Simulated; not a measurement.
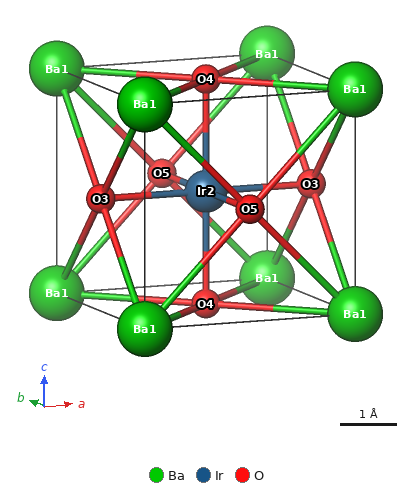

**Figure 1.** The structure (ball-and-stick view of the cell of the calculation, seen slightly off an axis; atoms are numbered from 1 in the order of the input). An atom can appear more than once, as a periodic image.

**BaIrO3: a changed input and its effect**

System: BaIrO3 (Pm-3m, 5 atoms in the cell).
Method of run A: DFT PBE+U, scalar-relativistic, plane waves, PAW, Ueff = 2 eV on Ir d, spin-polarised.

Text and figures count atoms from 1; the logs count them from 0 in places.

## Input file, run A
```yaml
crystal:
  lattice:
    - [4.1009020423, 0.0, 0.0]
    - [0.0, 4.1009020423, 0.0]
    - [0.0, 0.0, 4.1009020423]
  atoms:
    - { symbol: Ba, position: [0.0, 0.0, 0.0] }
    - { symbol: Ir, position: [0.5, 0.5, 0.5], spin: 0.47 }
    - { symbol: O, position: [0.0, 0.5, 0.5] }
    - { symbol: O, position: [0.5, 0.5, 0.0] }
    - { symbol: O, position: [0.5, 0.0, 0.5] }
basis:
  ecutwfc: 420
  ecutrho_ratio: 4
kpoints:
  mp_grid: { grid: [4, 4, 4] }
hamiltonian:
  xc: pbe
  hubbard: { sites: [{ species: Ir, l: d, u_eff: 2.0 }] }
scf:
  occupations: { method: gaussian, width: 0.05 }
  lower_state_search: "off"
output:
  forces: true
  stress: true
  eigenvalues: true
  populations: true
  hubbard: { sites: [{ species: Ir, l: d }] }
  write_density: true
  write_potential: true
  elf: true
  volumetric_format: npy
magnetization:
  spin_polarized: true
checkpoint:
  read: start.run
  write: ck
  compress: false
  write_wavefunctions: false
  write_every: 100000
```

Launched with:
```bash
dft run input.yaml --threads 4 --pin off --max-ram 8192MiB --backend cpu --events-out ev --progress --plain --runs-dir out
```

Hardware: 4 threads of Arm Neoverse V2, 24 GiB of memory available, shared host.

## Output, shortened to warnings, some set-up lines, iterations and results (run A)
```
Warning: checkpoint.read: spin seed differs: saved 0fb6ca121f1f…, current 2960b6fb55e9…; the loaded state replaces the seed-built initial guess (but the starting_ns of a DFT+U solve that opens without the state's occupation matrices), so the run may converge into the producing seed's basin, or, where the symmetry group that follows from this deck's starting moments and starting_ns does not hold …
Basis set: ecut = 420 eV, 1357 PW (Γ), exchange–correlation on 60×60×60 points (8 copies of the dense FFT grid, shifted against one another)
Symmetry: 48 space group operations
k-points: 10 of 64
Initial density: read from a saved state, or passed on in memory by an earlier SCF of this step, an earlier step, the calling program or the single point that the run made first
[...]
SCF iter   1: F=—  HF=-19585.591449 eV  |F-HF|=—  |Δ(HF+E_count)|=         —  Δρ=4.47e-3 (↑4.47e-3 ↓4.11e-3)  dr2=2.01e-3  dr2_m=9.85e-3  M=1.142 μB ∫|m|=1.159 μB  β_m=0.30  …
SCF iter   2: F=—  HF=-19585.594994 eV  |F-HF|=—  |Δ(HF+E_count)|=   3.54e-3  Δρ=3.78e-3 (↑3.78e-3 ↓3.69e-3)  dr2=1.05e-3  dr2_m=7.87e-3  M=1.180 μB ∫|m|=1.199 μB  β_m=0.42  …
SCF iter   3: F=—  HF=-19585.602937 eV  |F-HF|=—  |Δ(HF+E_count)|=   7.94e-3  Δρ=1.28e-3 (↑1.06e-3 ↓1.28e-3)  dr2=4.88e-4  dr2_m=7.31e-4  M=1.249 μB ∫|m|=1.278 μB  β_m=0.57  …
SCF iter   4: F=—  HF=-19585.603269 eV  |F-HF|=—  |Δ(HF+E_count)|=   3.32e-4  Δρ=7.07e-4 (↑7.07e-4 ↓6.20e-4)  dr2=3.08e-5  dr2_m=2.60e-4  M=1.250 μB ∫|m|=1.285 μB  β_m=0.54  …
SCF iter   5: F=—  HF=-19585.603398 eV  |F-HF|=—  |Δ(HF+E_count)|=   1.29e-4  Δρ=1.94e-4 (↑1.94e-4 ↓1.54e-4)  dr2=4.57e-6  dr2_m=1.71e-5  M=1.250 μB ∫|m|=1.284 μB  β_m=0.77  …
SCF iter   6: F=—  HF=-19585.603407 eV  |F-HF|=—  |Δ(HF+E_count)|=   9.31e-6  Δρ=3.85e-5 (↑3.85e-5 ↓2.69e-5)  dr2=2.49e-7  dr2_m=6.22e-7  M=1.250 μB ∫|m|=1.284 μB  β_m=0.87  …
SCF iter   7: F=-19585.603408 eV  HF=-19585.603408 eV  |F-HF|=3.76e-9  |Δ(HF+E_count)|=   2.83e-7  Δρ=6.26e-6 (↑5.37e-6 ↓6.26e-6)  dr2=1.87e-8  dr2_m=1.93e-8  M=1.250 μB …
SCF iter   8: F=-19585.603408 eV  HF=-19585.603408 eV  |F-HF|=1.40e-9  |Δ(HF+E_count)|=   6.64e-9  Δρ=6.80e-7 (↑6.80e-7 ↓5.56e-7)  dr2=2.12e-9  dr2_m=1.88e-11  M=1.250 μB …
SCF 1 converged in 8 iterations: F = -19585.603408 eV  dr2 = 2.12e-9
SCF converged after 8 iterations
Magnetization: 1.2500 μB (23.1250 up, 21.8750 down)
Absolute magnetization: 1.2863 μB (∫|ρ↑−ρ↓|, with the PAW one-centre terms)
Spin contamination: 0.0031 ħ² per cell (⟨S²⟩ above its minimum at these occupations)
Per-site moments (μB) at R_I (Å): [(0.007045116638442105, 1.1961574527754881), (0.5942825948358285, 0.8458110462243751), (0.13970909621577812, 0.8458110462243751), (0.1397090962157777, 0.8458110462243751), (0.13970909621577818, 0.8458110462243751)]
Free energy (F): -19585.603408 eV
Harris-Foulkes:  -19585.603408 eV  (|F-HF|=1.40e-9)
Internal energy: -19585.598800 eV  (E = F + TS)
E sigma→0 (E₀):  -19585.601104 eV
Entropy (-TS):   -0.004608 eV (-0.922 meV/atom)
Fermi energy:    12.471600 eV
--- Per-component energies (eV) ---
  E_band       = -240.084228
  E_kinetic    = 1312.896123
  E_local      = -3165.018014  (includes V_loc(G=0)·N_el)
  E_nonlocal   = 274.369421
  E_hartree    = 1215.557531
  E_xc         = -655.794406
  E_vxc        = -716.055792  (∫ρ·V_xc dr)
  E_hubbard    = 1.460116  (on-site DFT+U / exact-exchange correction)
  E_vhub       = -4.190317  (the Hubbard potential's part of the band-sum identity)
  E_paw        = -14922.487660  (= ΣΔE_a)
  E_vpaw       = -373.209751  (= ΣTr[D̂ρ^β])
  E_aug_tail   = 0.007457  (compensation charges beyond the density's cutoff)
  E_ewald      = -3646.589367
  E_smearing   = -0.004608  (= −TS)
  E_closure    = 0.000000  (closes the sum)
  Σ components = -19585.603408   (vs F -19585.603408, Δ=0.00e0)
--- Forces (eV/Å), atoms counted from 1 ---
  atom   1  Ba    -0.00000000    -0.00000000    -0.00000000
  atom   2  Ir    -0.00000000     0.00000000    -0.00000000
  atom   3  O      0.00000000     0.00000000     0.00000000
  atom   4  O      0.00000000    -0.00000000     0.00000000
  atom   5  O      0.00000000    -0.00000000     0.00000000
  max |Σ_I F_I| component: 3.67e-29 eV/Å
--- Stress (GPa, compression-positive) ---
       -4.157381       0.000000       0.000000
        0.000000      -4.157381       0.000000
        0.000000       0.000000      -4.157381
  P = ⅓ Tr σ = -4.1574 GPa (-41.574 kbar)
Occupation matrices written to [file]
--- Löwdin populations: 5 sites ---
  site symbol       q [e]    m [muB]
     0     Ba      8.2679     0.0135
     1     Ir     15.6069     0.7186
     2      O      6.9046     0.1714
     3      O      6.9046     0.1714
     4      O      6.9046     0.1714
  spilling = 0.009142 (of n_electrons = 45.000000)
--- Occupation matrices: 1 shell (run DFT+U table (all-electron-ortho-atomic); ε = 2.98e-4) ---
  Ir1 d_5D: site group Oh (m-3m)
  Ir1 d_5D up     Tr n = 3.9145  λ = 0.475 0.475 0.988 0.988 0.988  [2× z2 0.50 (Eg 1.00) Eg(1.00) | 3× xz 0.33 (T2g 1.00) T2g(1.00)]
[...]
```

The input of run B differs as follows (lines with − go, lines with + come):
```diff
-    - { symbol: Ir, position: [0.5, 0.5, 0.5], spin: 0.47 }
+    - { symbol: Ir, position: [0.5, 0.5, 0.5], spin: 1.0 }
-  mp_grid: { grid: [4, 4, 4] }
+  mp_grid: { grid: [6, 6, 6] }
-  write_density: true
-  write_potential: true
-  elf: true
-  volumetric_format: npy
```

Predict how the results change.

With the same functional and potentials, run B lies 1.7 meV per atom lower (other lines of the input change too). The net moment of the cell goes from 1.25 to 0.95 μB. The pressure goes from −4.16 to −4.57 GPa. The irreducible k-points go from 10 to 20.

## Output, shortened to warnings, some set-up lines, iterations and results (run B)
```
Basis set: ecut = 420 eV, 1357 PW (Γ), exchange–correlation on 60×60×60 points (8 copies of the dense FFT grid, shifted against one another)
Symmetry: 48 space group operations
k-points: 20 of 216
Initial density: read from a saved state, or passed on in memory by an earlier SCF of this step, an earlier step, the calling program or the single point that the run made first
[...]
SCF iter   1: F=—  HF=-19585.603835 eV  |F-HF|=—  |Δ(HF+E_count)|=         —  Δρ=4.01e-3 (↑4.01e-3 ↓3.46e-3)  dr2=1.88e-3  dr2_m=7.14e-3  M=1.090 μB ∫|m|=1.132 μB  β_m=0.30  …
SCF iter   2: F=—  HF=-19585.606479 eV  |F-HF|=—  |Δ(HF+E_count)|=   2.64e-3  Δρ=3.14e-3 (↑3.14e-3 ↓2.80e-3)  dr2=1.07e-3  dr2_m=4.64e-3  M=1.077 μB ∫|m|=1.116 μB  β_m=0.58  …
SCF iter   3: F=—  HF=-19585.611297 eV  |F-HF|=—  |Δ(HF+E_count)|=   4.82e-3  Δρ=8.48e-4 (↑8.21e-4 ↓8.48e-4)  dr2=1.18e-4  dr2_m=4.12e-4  M=1.017 μB ∫|m|=1.044 μB  β_m=0.82  …
SCF iter   4: F=—  HF=-19585.611778 eV  |F-HF|=—  |Δ(HF+E_count)|=   4.81e-4  Δρ=4.82e-4 (↑4.78e-4 ↓4.82e-4)  dr2=6.78e-5  dr2_m=1.21e-4  M=0.987 μB ∫|m|=1.012 μB  β_m=0.91  …
SCF iter   5: F=—  HF=-19585.611959 eV  |F-HF|=—  |Δ(HF+E_count)|=   1.81e-4  Δρ=2.65e-4 (↑2.65e-4 ↓1.51e-4)  dr2=2.26e-5  dr2_m=2.33e-5  M=0.960 μB ∫|m|=0.982 μB  β_m=0.96  …
SCF iter   6: F=—  HF=-19585.611979 eV  |F-HF|=—  |Δ(HF+E_count)|=   1.97e-5  Δρ=8.89e-5 (↑5.77e-5 ↓8.89e-5)  dr2=2.01e-6  dr2_m=3.18e-6  M=0.950 μB ∫|m|=0.972 μB  β_m=0.98  …
SCF iter   7: F=—  HF=-19585.611981 eV  |F-HF|=—  |Δ(HF+E_count)|=   2.93e-6  Δρ=1.36e-5 (↑1.36e-5 ↓6.58e-6)  dr2=1.27e-7  dr2_m=4.14e-8  M=0.946 μB ∫|m|=0.968 μB  β_m=0.97  …
SCF iter   8: F=-19585.611981 eV  HF=-19585.611982 eV  |F-HF|=7.25e-9  |Δ(HF+E_count)|=   1.21e-8  Δρ=2.20e-6 (↑2.20e-6 ↓1.92e-6)  dr2=2.27e-8  dr2_m=2.88e-10  M=0.946 μB …
SCF 1 converged in 8 iterations: F = -19585.611981 eV  dr2 = 2.27e-8
SCF converged after 8 iterations
Magnetization: 0.9459 μB (22.9730 up, 22.0270 down)
Absolute magnetization: 0.9692 μB (∫|ρ↑−ρ↓|, with the PAW one-centre terms)
Spin contamination: 0.0016 ħ² per cell (⟨S²⟩ above its minimum at these occupations)
Per-site moments (μB) at R_I (Å): [(0.00673565161315185, 1.1961574527754881), (0.427444654829657, 0.8458110462243751), (0.11328425885943082, 0.8458110462243751), (0.1132842588594307, 0.8458110462243751), (0.11328425885943112, 0.8458110462243751)]
Free energy (F): -19585.611981 eV
Harris-Foulkes:  -19585.611982 eV  (|F-HF|=7.25e-9)
Internal energy: -19585.607525 eV  (E = F + TS)
E sigma→0 (E₀):  -19585.609753 eV
Entropy (-TS):   -0.004456 eV (-0.891 meV/atom)
Fermi energy:    12.388167 eV
--- Per-component energies (eV) ---
  E_band       = -240.411866
  E_kinetic    = 1312.635670
  E_local      = -3164.571625  (includes V_loc(G=0)·N_el)
  E_nonlocal   = 274.411501
  E_hartree    = 1215.245625
  E_xc         = -655.709712
  E_vxc        = -715.945576  (∫ρ·V_xc dr)
  E_hubbard    = 1.432500  (on-site DFT+U / exact-exchange correction)
  E_vhub       = -4.251041  (the Hubbard potential's part of the band-sum identity)
  E_paw        = -14922.469577  (= ΣΔE_a)
  E_vpaw       = -373.184508  (= ΣTr[D̂ρ^β])
  E_aug_tail   = 0.007458  (compensation charges beyond the density's cutoff)
  E_ewald      = -3646.589367
  E_smearing   = -0.004456  (= −TS)
  E_closure    = 0.000000  (closes the sum)
  Σ components = -19585.611981   (vs F -19585.611981, Δ=0.00e0)
--- Forces (eV/Å), atoms counted from 1 ---
  atom   1  Ba    -0.00000000     0.00000000     0.00000000
  atom   2  Ir     0.00000000     0.00000000     0.00000000
  atom   3  O      0.00000000    -0.00000000    -0.00000000
  atom   4  O      0.00000000    -0.00000000    -0.00000000
  atom   5  O      0.00000000    -0.00000000     0.00000000
  max |Σ_I F_I| component: 1.11e-28 eV/Å
--- Stress (GPa, compression-positive) ---
       -4.572561      -0.000000       0.000000
       -0.000000      -4.572561       0.000000
        0.000000       0.000000      -4.572561
  P = ⅓ Tr σ = -4.5726 GPa (-45.726 kbar)
Occupation matrices written to [file]
--- Löwdin populations: 5 sites ---
  site symbol       q [e]    m [muB]
     0     Ba      8.2695     0.0111
     1     Ir     15.6150     0.5141
     2      O      6.9019     0.1394
     3      O      6.9019     0.1394
     4      O      6.9019     0.1394
  spilling = 0.009107 (of n_electrons = 45.000000)
--- Occupation matrices: 1 shell (run DFT+U table (all-electron-ortho-atomic); ε = 1.38e-3) ---
  Ir1 d_5D: site group Oh (m-3m)
  Ir1 d_5D up     Tr n = 3.8149  λ = 0.439 0.439 0.979 0.979 0.979  [2× z2 0.50 (Eg 1.00) Eg(1.00) | 3× xz 0.33 (T2g 1.00) T2g(1.00)]
[...]
```

## The two runs side by side

| quantity | run A | run B |
| --- | --- | --- |
| outcome | converged | converged |
| free energy per atom (eV) | −3917.1207 | −3917.1224 |
| energy per atom, smearing taken to zero (eV) | −3917.1202 | −3917.1220 |
| gap on the mesh (eV) | 0.00 | 0.00 |
| net moment of the cell (μB) | 1.25 | 0.95 |
| absolute moment of the cell (μB) | 1.29 | 0.97 |
| pressure (GPa) | −4.16 | −4.57 |
| largest force (eV/Å) | 0.000 | 0.000 |
| irreducible k-points | 10 | 20 |
| plane waves at Γ | 1357 | 1357 |
| wall time (shared host) | 1.6 s | 2 s |

For both runs: Spin–orbit coupling is left out, which matters for Ir.
